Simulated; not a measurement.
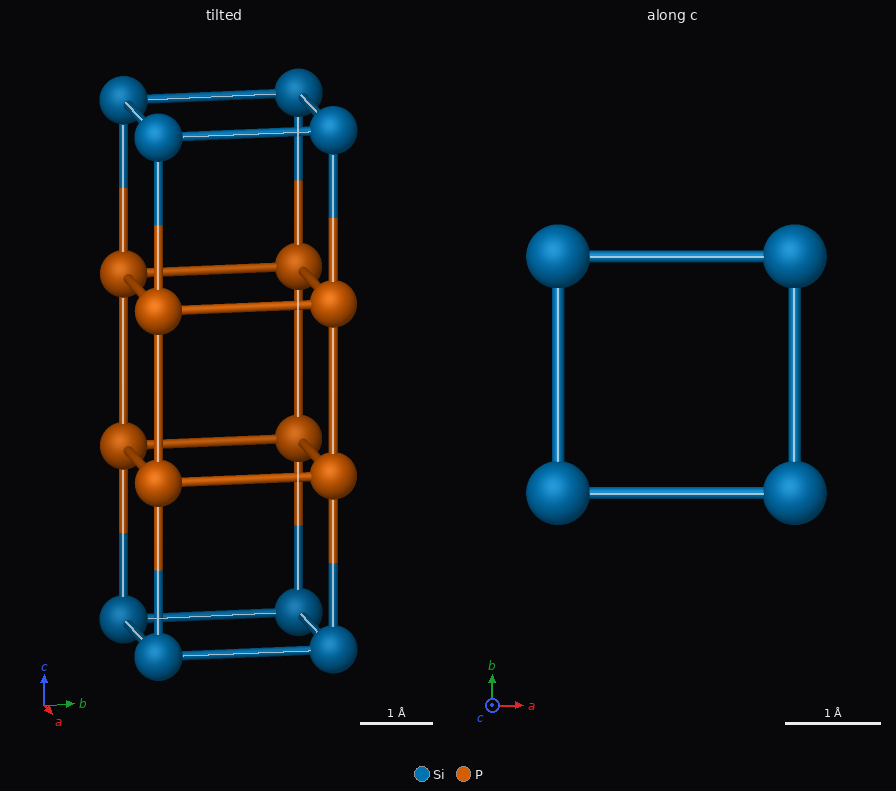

This ball-and-stick model is shown slightly off an axis and along the c axis. The outline marks the conventional unit cell. Cell: a = 2.49 Å, b = 2.49 Å, c = 7.42 Å, α = 90.00°, β = 90.00°, γ = 90.00°.

It goes back to a random cell made by a generator, so it need not be a real form of the compound. Earlier steps of the study may have refined or changed the cell and positions. The program was used for an electronic-structure calculation on it.

Q: Summary of the structure:

A: The stoichiometry is SiP2. The symmetry is that of P4/mmm (No. 123), on a primitive tetragonal lattice. Atoms per cell: 3 (1 Si, 2 P). Counting contacts within bonding distance, the coordination numbers are Si 6 and P 6.

The numbers come from an electronic-structure code, DFT PBE, scalar-relativistic, plane waves, PAW, using 420 eV cutoff, k-grid 18×18×6, Gaussian smearing of 0.1 eV, no spin polarisation.

Q: Metal or not?

A: No gap: in this calculation bands cross the Fermi level.

Q: What are the atomic charges by Bader's partition?

A: Si +0.27 e; P -0.14 e.

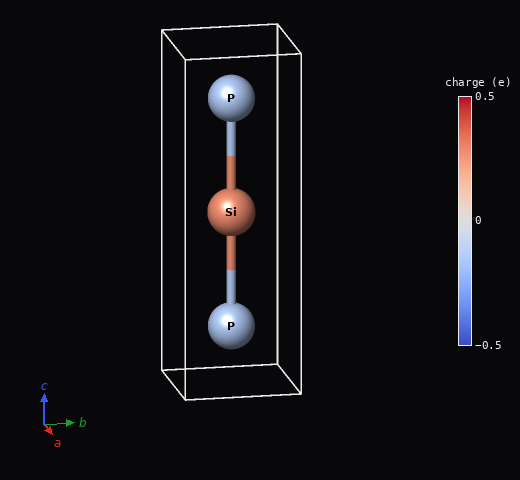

The atoms coloured by those charges. The run's cell of 3 atoms is drawn, so axes and origin can differ from the first picture.

Q: Do the forces and the stress vanish for this geometry?

A: Yes. All forces vanish to within 0.01 eV/Å. The pressure is 0.0 GPa, close to zero.

Cost: the PBE single point behind this (3 atoms in its input) took 30 s on one thread of Arm Neoverse V2, with a peak memory of 0.5 GiB. The command was `dft run input.yaml --threads 1 --pin off --max-ram 2048MiB --backend cpu --events-out ev --progress --plain --runs-dir out`. The host was shared with other jobs. The program was a development build.
